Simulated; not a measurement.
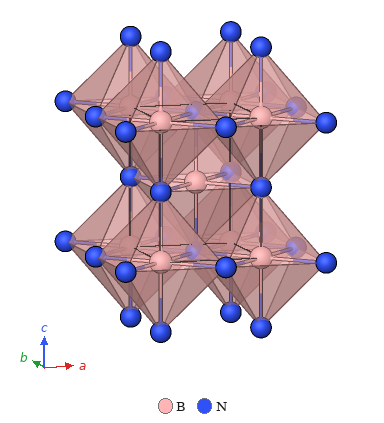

View slightly off an axis, drawn as a polyhedral model. The lines enclose the conventional unit cell; boundary atoms appear with their images. Some neighbours outside the box are added.

BN, space group I4/mmm (No. 139), a = 2.52 Å, b = 2.52 Å, c = 3.41 Å, α = 90.00°, β = 90.00°, γ = 90.00°.

Run with G0W0 on PBE, plane waves, PAW and these settings: a cutoff energy of 420 eV, k-points about 0.39 Å⁻¹ apart, no spin polarisation.

Question: Is the electronic structure metallic or gapped?

Answer: A semiconductor with a GW gap of 1.00 eV on the k-mesh; by the Kohn–Sham levels that the GW step starts from, with a gap of 0.50 eV, indirect; the smallest direct gap is 5.36 eV.

The structure was taken from a structure type filled with these elements by a generator (whether the compound takes this form wasn't checked). Earlier steps of the study may have refined or changed the cell and positions. It was run through an electronic-structure code as a DFT input.

Cost: the run behind this (2 atoms in its input) took 38 s on 2 threads of Arm Neoverse V1. Command: `dft run input.yaml --threads 2 --pin off --max-ram 2211MiB --backend cpu --events-out ev --progress --plain --runs-dir out`. The host was shared, so the time is rough. The program was a development build.
